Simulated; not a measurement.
Band-structure calculation, with input and output: LiH

LiH (2 atoms in the cell), computed with DFT, PBE, plane waves, PAW, no spin polarisation.

The structure was built on a prototype by a generator. The geometry comes from this level: r2SCAN (a point of a series of strains). It belongs to a series of runs on one base structure; here: epitaxial_111 strain +1.2%.

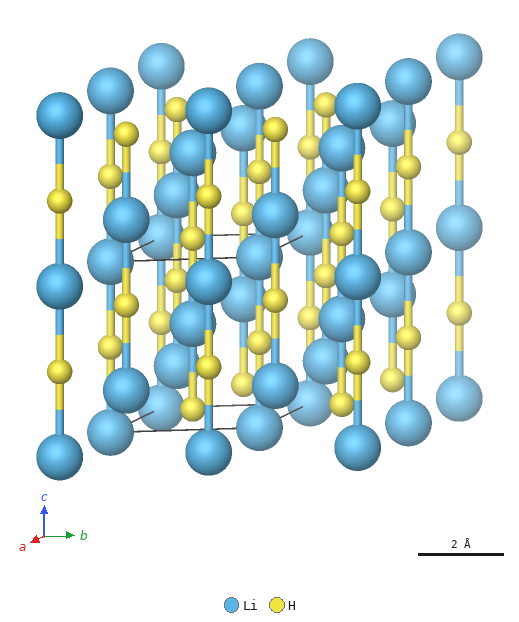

Figure 1. The input geometry (ball-and-stick view of the cell 3 times as large as that of the calculation, set on its symmetry axes, repeated 2 × 2 × 2, seen slightly off an axis).

## The input
```yaml
crystal:
  lattice:
    - [2.4770045394, -0.055424574, -0.055424574]
    - [-0.055424574, 2.4770045394, -0.055424574]
    - [-0.055424574, -0.055424574, 2.4770045394]
  atoms:
    - { symbol: Li, position: [0.0, 0.0, 0.0] }
    - { symbol: H, position: [0.5, 0.5, 0.5] }
kpoints:
  mp_grid: { grid: [10, 10, 10] }
  band_path:
    path:
      - [0.0, 0.0, 0.0]
      - [0.0, 0.5, 0.0]
      - [0.5, 0.5, 0.0]
      - [0.5, 0.5, 0.5]
      - [0.0, 0.0, 0.5]
    npoints: 1
hamiltonian:
  xc: pbe
scf:
  occupations: { method: fermi_dirac, width: 0.02 }
  n_extra_bands: 4
output:
  forces: true
  stress: true
  eigenvalues: true
  write_density: true
  write_potential: true
  elf: true
  volumetric_format: npy
```

Hardware: 4 threads of Arm Neoverse V1, 24 GiB of memory available, shared host.

Launched with:
```bash
dft run input.yaml --threads 4 --pin off --max-ram 3686MiB --backend cpu --events-out ev --progress --plain --runs-dir out
```

## The program's output
```
scf.n_extra_bands = 4 over 2 filled bands (N_el = 4.0): the run solves 6 bands
Engine: dft, aarch64-unknown-linux-gnu
Pseudopotentials: kind: paw
Pseudopotential: Li, paw, valence charge 3, recommended cutoff 420 eV (normal), Li.paw
Pseudopotential: H, paw, valence charge 1, recommended cutoff 420 eV (normal), H.paw
Functional definition: PBE
  parameter kappa = 0.804
  parameter beta = 0.06672455060314922
  exchange = pbe_x(kappa = kappa, mu = beta*pi^2/3)
  correlation = pbe_c(beta = beta)
Crystal: 2 atoms, lattice volume = 15.175 Å³
Basis set: ecut = 420 eV, 287 PW (Γ), exchange–correlation on 36×36×36 points (8 copies of the dense FFT grid, shifted against one another)
Bands: 6, of which v1, the nominal top of the filled ones, is band 2 counted from 1 (1 counted from 0)
Symmetry: 12 space group operations
Space group: R-3m (ITA 166), of the structure as read, at distance tolerance 2.5e-5 Å
k-points: 116 of 1000
Non-local potential: Li, projectors of the file, l = 0: 3, l = 1: 2, l = 2: 1
Non-local potential: H, projectors of the file, l = 0: 2, l = 1: 1
PAW form: soft (Blöchl's): semilocal exchange-correlation on the pseudo side does not see the compensation charge
PAW one-centre angular grid: Li, 110 points (default); XC on 64 Gauss nodes
PAW one-centre angular grid: H, 110 points (default); XC on 64 Gauss nodes
Initial density: superposition of atomic densities (neutral atoms: chi_scale 0, normalization atom), corrected by the library's trained network
Initial wavefunctions: pseudopotential atomic-orbital guess
Functional: x = pbe(κ = 0.804, μ = 0.2195149727645171), c = pbe(β = 0.06672455060314922)
SCF iter   1: F=—  HF=-220.925893 eV  |F-HF|=—  |Δ(HF+E_count)|=         —  Δρ=3.18e-3  dr2=1.46e-3  ethr=1.77e-3  ⟨swp⟩=5.6  Hψ=5730  notcnv=0
preconditioner: auto → none  [insulator: Δε(μ)=0.876 eV  Ē_g=14.330 eV  σ=0.020 eV  W_gap=1.00  n_scr=0 (ndim 8)  ℏωp=13.5 eV  f_vac=0.000  D(μ)=0.00/eV (n_scr^D=0)  ε∞_Penn≈1.9]
SCF iter   2: F=—  HF=-220.925539 eV  |F-HF|=—  |Δ(HF+E_count)|=   3.54e-4  Δρ=7.44e-4  dr2=8.43e-5  ethr=3.64e-5  ⟨swp⟩=2.0  Hψ=2071  notcnv=0
SCF iter   3: F=—  HF=-220.925531 eV  |F-HF|=—  |Δ(HF+E_count)|=   8.24e-6  Δρ=1.43e-4  dr2=1.99e-6  ethr=2.11e-6  ⟨swp⟩=2.2  Hψ=853  notcnv=0
SCF iter   4: F=—  HF=-220.925533 eV  |F-HF|=—  |Δ(HF+E_count)|=   1.97e-6  Δρ=4.03e-5  dr2=2.07e-7  ethr=4.97e-8  ⟨swp⟩=2.0  Hψ=812  notcnv=0
iter 5 did not close the SCF: its close was put off for the readings that it lacked (scf_convergence_deferred on its scf_iter line)
SCF iter   5: F=-220.925533 eV  HF=-220.925533 eV  |F-HF|=2.91e-9  |Δ(HF+E_count)|=   8.19e-8  Δρ=6.41e-6  dr2=5.31e-9  ethr=5.17e-9  ⟨swp⟩=1.0  Hψ=699  notcnv=0
SCF iter   6: F=-220.925533 eV  HF=-220.925533 eV  |F-HF|=5.66e-12  |Δ(HF+E_count)|=   2.04e-9  Δρ=2.81e-7  dr2=1.16e-11  ethr=1.33e-10  ⟨swp⟩=3.6  Hψ=2319  notcnv=0
SCF 1 converged in 6 iterations: F = -220.925533 eV  dr2 = 1.16e-11
  greatest PAW one-centre occupation: 1.000 electrons in one spin orbital (limit 2), on the Li atom at site 0 (counted from 0), in its partial waves of l = 0
```

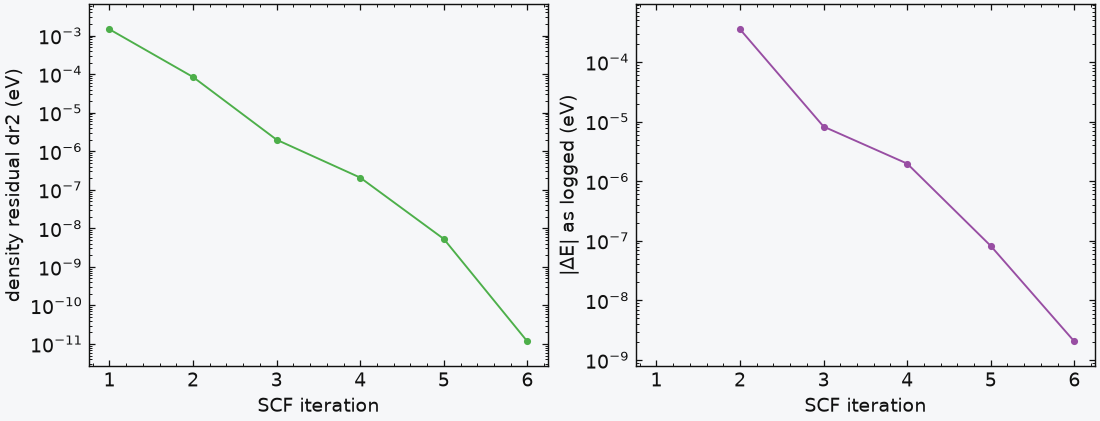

Figure 2. Convergence of the self-consistent field: density residual dr2 and size of the energy change against the SCF iteration. The residual falls at every step.

```
NSCF: frozen V_eff on 5 k-points
SCF converged after 6 iterations
Free energy (F): -220.925533 eV
Harris-Foulkes:  -220.925533 eV  (|F-HF|=5.66e-12)
Internal energy: -220.925533 eV  (E = F + TS)
E sigma→0 (E₀):  -220.925533 eV
Fermi energy:    4.752574 eV
--- Per-component energies (eV) ---
  E_band       = -89.117382
  E_kinetic    = 36.230003
  E_local      = -120.143619  (includes V_loc(G=0)·N_el)
  E_nonlocal   = -31.790629
  E_hartree    = 33.107134
  E_xc         = -20.322020
  E_vxc        = -26.249963  (∫ρ·V_xc dr)
  E_paw        = -21.531020  (= ΣΔE_a)
  E_vpaw       = -13.376279  (= ΣTr[D̂ρ^β])
  E_aug_tail   = -0.001160  (compensation charges beyond the density's cutoff)
  E_ewald      = -96.474223
  E_smearing   = -0.000000  (= −TS)
  E_closure    = 0.000000  (closes the sum)
  Σ components = -220.925533   (vs F -220.925533, Δ=0.00e0)
--- Forces (eV/Å), atoms counted from 1 ---
  atom   1  Li    -0.00000000    -0.00000000    -0.00000000
  atom   2  H      0.00000000     0.00000000     0.00000000
  max |Σ_I F_I| component: 9.00e-31 eV/Å
--- Stress (GPa, compression-positive) ---
        1.540779      -0.649893      -0.649893
       -0.649893       1.540779      -0.649893
       -0.649893      -0.649893       1.540779
  P = ⅓ Tr σ = 1.5408 GPa (15.408 kbar)
--- Band table (eV; the first three rows and the last of 116) ---
  k-point 0: bands = ["-43.6831", "-4.5832", "16.2932", "16.8228", "16.8228", "17.3648"]
  k-point 1: bands = ["-43.6775", "-4.4301", "13.8441", "16.6857", "17.0365", "17.4791"]
  k-point 2: bands = ["-43.6627", "-3.9887", "10.5845", "16.8988", "17.5806", "17.6733"]
  k-point 115: bands = ["-43.5234", "4.3490", "10.5428", "10.5428", "11.9977", "12.8711"]
```

## File bands.tsv
```
# k_distance	band_0	band_1	band_2	band_3	band_4	band_5
# fermi_ev = 4.752574
# lock_threshold_ev = 1e-6
# [0, 0, 0] at k_distance = 0.000000
# [0, 0.5, 0] at k_distance = 1.270268
# [0.5, 0.5, 0] at k_distance = 2.540537
# [0.5, 0.5, 0.5] at k_distance = 3.810805
# [0, 0, 0.5] at k_distance = 5.648310
# levels_relative_to = fermi_ev
# free_energy_ev = -220.925533
# largest_residual_norms_ev = 4.662e-5 3.544e-4 1.329e-4 3.172e-4 3.061e-4 2.679e-4
0.000000	-48.435699	-9.335739	11.540666	12.070248	12.070248	12.612231
1.270268	-48.376404	-7.068981	0.428352	11.267896	16.230771	16.283709
2.540537	-48.323849	-3.056301	0.766776	1.677678	9.057701	19.235952
3.810805	-48.275955	-0.403606	5.790189	5.790189	7.245165	8.118495
5.648310	-48.376404	-7.068981	0.428352	11.267896	16.230771	16.283709
```

## File rho_z.tsv
```
# z_ang	rho[e/angstrom^3]
# format = dft-planar-average/11
# lattice	2.477004539	-0.055424574	-0.055424574
# lattice	-0.055424574	2.477004539	-0.055424574
# lattice	-0.055424574	-0.055424574	2.477004539
# sites	2
# site	3	0.000000000	0.000000000	0.000000000
# site	1	1.183077696	1.183077696	1.183077696
0.000000	6.128814e-1
0.137680	5.306871e-1
0.275360	3.497120e-1
0.413041	1.951942e-1
0.550721	1.325033e-1
0.688401	1.366054e-1
0.826081	1.639298e-1
0.963762	1.988908e-1
1.101442	2.336053e-1
1.239122	2.496272e-1
1.376802	2.336053e-1
1.514483	1.988908e-1
1.652163	1.639298e-1
1.789843	1.366054e-1
1.927523	1.325033e-1
2.065204	1.951942e-1
2.202884	3.497120e-1
2.340564	5.306871e-1
```

## File v_z.tsv
```
# z_ang	v_es[eV]	v_tot[eV]
# format = dft-planar-average/11
# xc	pbe
# density_cutoff_ev	1680
# datasets	Li=:simpson_from_first_knot:soft	H=:simpson_from_first_knot:soft
# lattice	2.477004539	-0.055424574	-0.055424574
# lattice	-0.055424574	2.477004539	-0.055424574
# lattice	-0.055424574	-0.055424574	2.477004539
# sites	2
# site	3	0.000000000	0.000000000	0.000000000
# site	1	1.183077696	1.183077696	1.183077696
0.000000	-3.757875e0	-1.193131e1
0.137680	-3.315907e0	-1.137384e1
0.275360	-2.146352e0	-1.003768e1
0.413041	-5.668180e-1	-8.340477e0
0.550721	1.070581e0	-6.741848e0
0.688401	2.386692e0	-5.656577e0
0.826081	2.888164e0	-5.599371e0
0.963762	2.352606e0	-6.639970e0
1.101442	1.490760e0	-7.794160e0
1.239122	1.042509e0	-8.348490e0
1.376802	1.490760e0	-7.794160e0
1.514483	2.352606e0	-6.639970e0
1.652163	2.888164e0	-5.599371e0
1.789843	2.386692e0	-5.656577e0
1.927523	1.070581e0	-6.741848e0
2.065204	-5.668180e-1	-8.340477e0
2.202884	-2.146352e0	-1.003768e1
2.340564	-3.315907e0	-1.137384e1
```

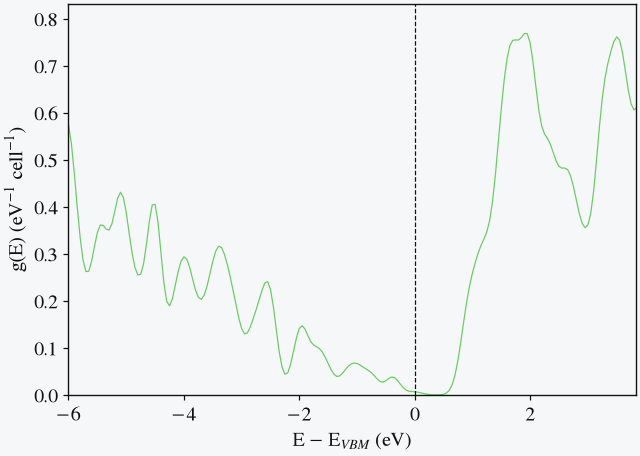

Figure 3. Density of states (the curve is built from the levels of the k mesh with Gaussians 0.3 eV wide, which also blur the band edges), with energies from the valence-band top. There is a gap of 0.83 eV on the k-point mesh. Small ripples come from the finite k-point mesh.

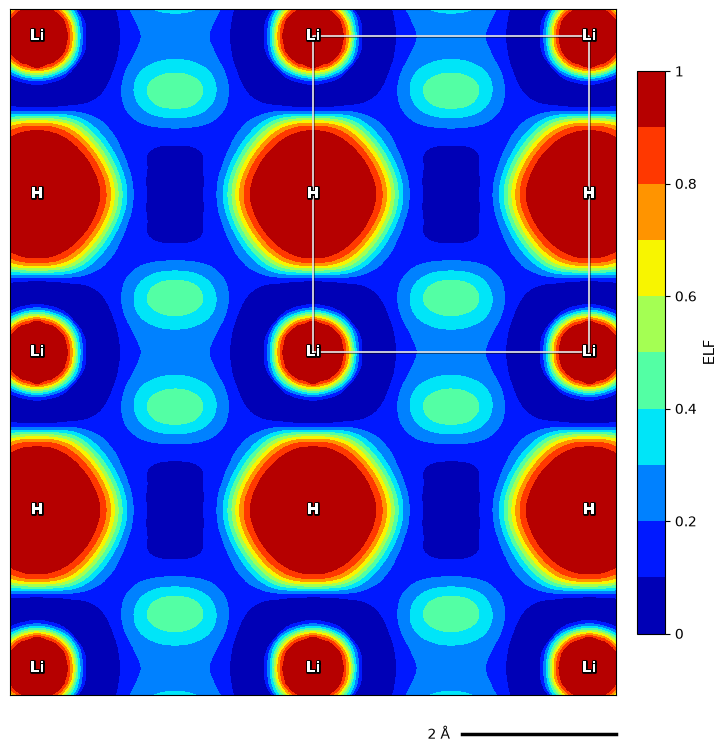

Figure 4. ELF on the (010) plane of the conventional cell. The plane passes through Li and H nuclei. The strong features right at Li lie inside the PAW spheres (semicore, d or f shells) and say nothing about bonding. In a PAW calculation such maps are meaningful between the atoms, not at the nuclei.

## Key numbers

- outcome: converged
- space group (tolerance 0.01 Å): R-3m (166)
- electrons treated: 4
- free energy: −220.9255 eV
- Fermi energy: 4.753 eV
- gap on the k-point mesh: 0.83 eV
- pressure: 1.54 GPa
- largest force (length of the vector): under 0.001 eV/Å
- peak memory: 0.26 GiB

Time and hardware: the PBE single point behind this (2 atoms in its input) needed 0.49 s on 4 threads of Arm Neoverse V1. The machine was shared with other jobs. The program was a development build.
